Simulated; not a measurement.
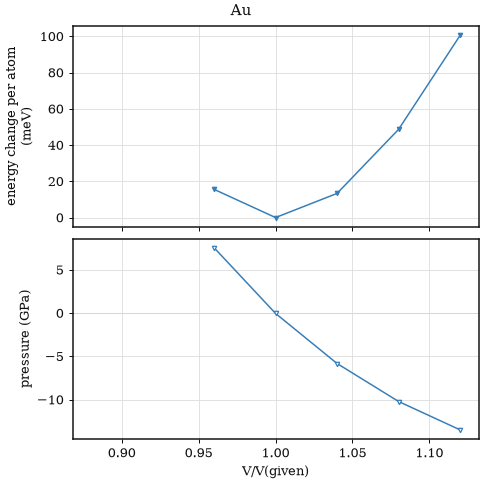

The figure shows the energy change per atom and pressure against V/V(given) for Au, space group P6/mmm (No. 191).

Starting cell:
```
CELL_PARAMETERS angstrom
4.65198 0.00000 0.00000
-2.32599 4.02874 0.00000
0.00000 0.00000 2.78011
ATOMIC_POSITIONS crystal
Au 0.00000 0.00000 0.00000
Au 0.33333 0.66667 0.50000
Au 0.66667 0.33333 0.50000
```

Method: plane-wave DFT, scalar-relativistic PAW made under PBE with cores redone for the functional, no dispersion; the given relaxed cell is scaled uniformly, energy at zero smearing counts from the unscaled cell, pressure at the given Fermi-Dirac smearing is positive in compression. Level: PBEsol, no spin polarisation.

| setting | value |
| --- | --- |
| wave cutoff | 420 eV |
| smearing width | 0.1 eV |
| k mesh | 9×9×13 |

V(given) is 17.37 Å³/atom.

The points at V/V(given) 0.88 and 0.92 are left out of the plot. What values does the calculation give there?

```csv
V/V(given),energy change per atom (meV),pressure (GPa)
0.88,171,30.41
0.92,69,17.47
```

Run times: 7 timed runs behind this (PBEsol equation of state; inputs of 3 atoms) needed 3.5 to 5.3 s of wall time each (median 3.7 s), on 2 threads (processor not recorded). The program was a development build.
